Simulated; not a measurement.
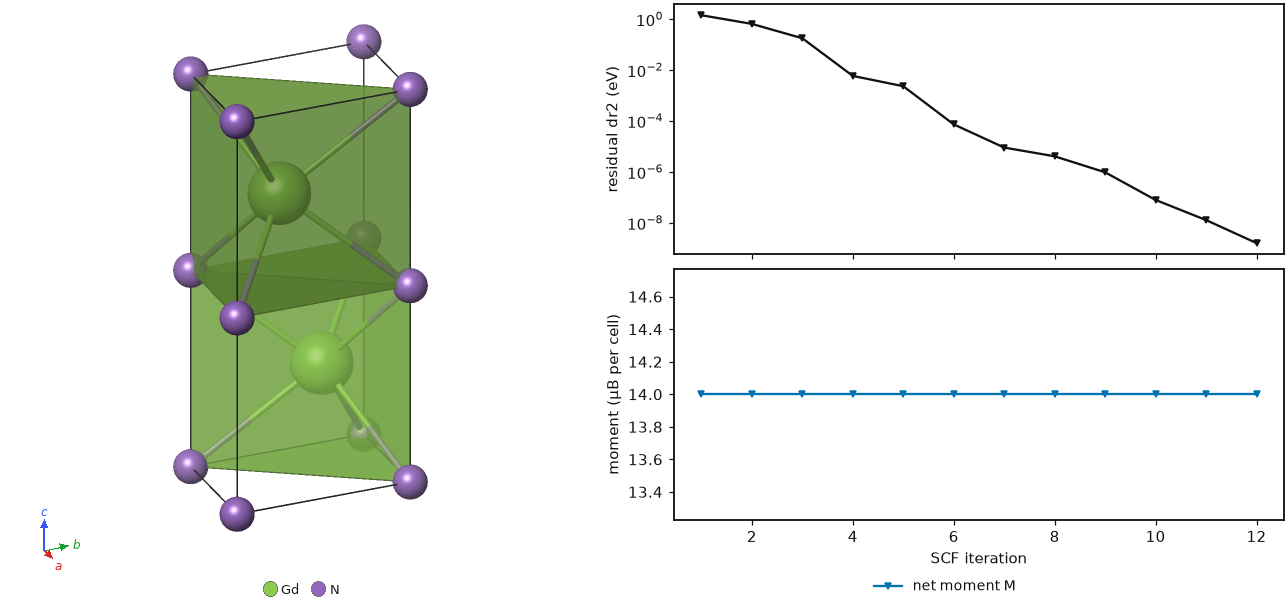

Beside the plot: the structure in its conventional cell.

The plot shows the SCF iterations of a calculation: density residual dr2, magnetic moments. dr2 is the charge part; the magnetisation has a residual of its own.

GdN (4 atoms in the cell), run with an electronic-structure code.

```
crystal:
  lattice:
    - [3.437086500586, 0.0, 0.0]
    - [-1.718543250293, 2.976604224512, 0.0]
    - [0.0, 0.0, 5.9650669071]
  atoms:
    - { symbol: Gd, position: [0.3333333333333, 0.6666666666667, 0.25], spin: 7.0 }
    - { symbol: Gd, position: [0.6666666666667, 0.3333333333333, 0.75], spin: 7.0 }
    - { symbol: "N", position: [0.0, 0.0, 0.0] }
    - { symbol: "N", position: [0.0, 0.0, 0.5] }
basis:
  ecutwfc: 420
  ecutrho_ratio: 4
kpoints:
  mp_grid: { grid: [10, 9, 9] }
hamiltonian:
  xc: pbe
scf:
  occupations: { method: gaussian, width: 0.05 }
  max_iter: 80
output:
  forces: true
  stress: true
magnetization:
  spin_polarized: true
```

Launched with:
```bash
dft run input.yaml --threads 2 --pin off --max-ram 2662MiB --backend cpu --events-out ev --progress --plain --runs-dir out
```

**How did this run end?**

Converged, in 12 iterations. The residual falls at every step.

**How do the moments develop?**

The net moment stays at 14.0 μB per cell.

**Is anything amiss with this input?**

The input holds an odd setting (a mesh that breaks the symmetry). The SCF closed; whether the result suffers isn't judged here.

Timing: a run of the calculation behind this (4 atoms in its input) took 37 s (wall time) on 2 threads of Arm Neoverse V2, with a peak memory of 0.9 GiB. The host was shared with other jobs. The program was a development build.
